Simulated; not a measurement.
System: CoGe.

```yaml
crystal:
  lattice:
    - [-1.44184, -1.44184, -3.41553]
    - [-1.44184, -3.41553, -1.44184]
    - [-6.83105, -2.88367, -2.88367]
  atoms:
    - { symbol: Co, position: [0.00000, 0.00000, 0.00000] }
    - { symbol: Ge, position: [0.50000, 0.50000, 0.75000] }
    - { symbol: Co, position: [0.00000, 0.00000, 0.50000] }
    - { symbol: Ge, position: [0.50000, 0.50000, 0.25000] }
```

Space group R-3m (the run itself found C2/m); started from the CuPt (L1_1) prototype, which need not be the ambient phase; the program warned that a starting moment wasn't kept; spin-polarised, but the moments vanished.

The calculation used DFT PBEsol, scalar-relativistic, plane waves, PAW.

> Predict the valence pseudo-density and electron localisation function between the atoms.

Co–Ge (2.43 Å): ρ at the midpoint is about 0.42 e/Å³; the ELF is about 0.40 at the midpoint.

> Does the calculation give a band gap?

It is gapless in this calculation (a metal or semimetal).

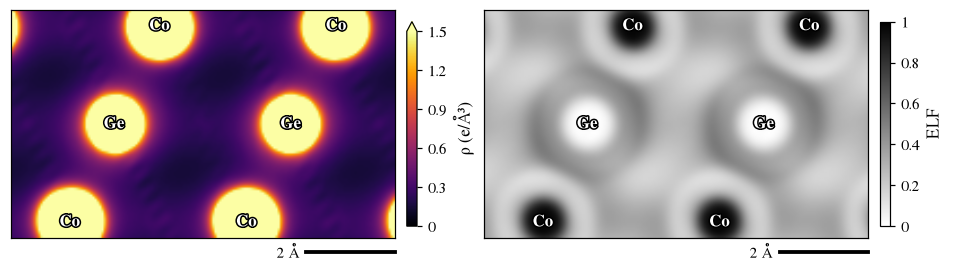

Computed valence pseudo-density and electron localisation function on the (11̄0) plane of the calculation cell with its axes reversed, in this order. 

The density is the valence pseudo-density of a PAW calculation; it isn't the true density close to the nuclei.

A run of the PBEsol single point behind this (4 atoms in its input) needed 2 min of wall time on one thread of Intel Xeon 6975P-C (Granite Rapids), with a peak memory of 1.7 GiB. Launch command: `dft run input.yaml --threads 1 --pin off --max-ram 2560MiB --backend cpu --events-out ev --progress --plain --runs-dir out`. The host was shared, so the time is rough. The program was a development build.
